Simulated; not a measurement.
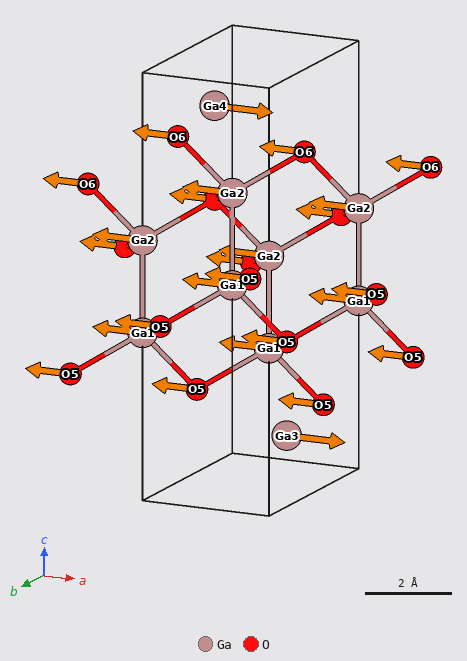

One vibrational mode of solid Ga2O (a generated structure) at the zone centre. The orange arrows are the displacements of the atoms (eigenvector over the root of the mass), of arbitrary overall length and sign. The picture is a ball-and-stick view of the cell of the calculation, seen from a free direction.

Method: DFT PBEsol, scalar-relativistic, plane waves, PAW.

Input
```yaml
crystal:
  lattice:
    - [3.0335864241, 0.0, 0.0]
    - [-1.5167932121, 2.6271629079, 0.0]
    - [0.0, 0.0, 11.5442490295]
  atoms:
    - { symbol: Ga, position: [0.0, 0.0, 0.3920564379] }
    - { symbol: Ga, position: [0.0, 0.0, 0.6079435621] }
    - { symbol: Ga, position: [0.6666666667, 0.3333333333, 0.1020928434] }
    - { symbol: Ga, position: [0.3333333333, 0.6666666667, 0.8979071566] }
    - { symbol: O, position: [0.6666666667, 0.3333333333, 0.3209850998] }
    - { symbol: O, position: [0.3333333333, 0.6666666667, 0.6790149002] }
basis:
  ecutwfc: 420
kpoints:
  mp_grid: { grid: [12, 12, 4] }
hamiltonian:
  xc: pbesol
scf:
  occupations: { method: fermi_dirac, width: 0.15 }
output:
  eigenvalues: true
phonons:
  method: dfpt
  eigenvectors: true
```

Command:
```bash
dft run input.yaml --threads 2 --pin off --max-ram 7168MiB --backend cpu --events-out ev --progress --plain --runs-dir out
```

The frequencies depend somewhat on the k-mesh and the smearing.

> What mode is this, and where does it lie in the spectrum?

This is the E_u mode (doubly degenerate; one member of the set is drawn) at 40 cm⁻¹, the lowest optical level, infrared-active by symmetry. The Ga (2d) sublattice moves against the Ga (2c) and O sublattices, along a; the kinetic energy is shared as Ga 92 %, O 8 %. In this calculation the crystal has no gap, so free carriers would screen its infrared response.

A run of the PBEsol phonon calculation behind this needed 1.9 min on 2 threads of Intel Xeon 6975P-C (Granite Rapids), with a peak memory of 2.2 GiB. The host was shared, and the program was a development build.
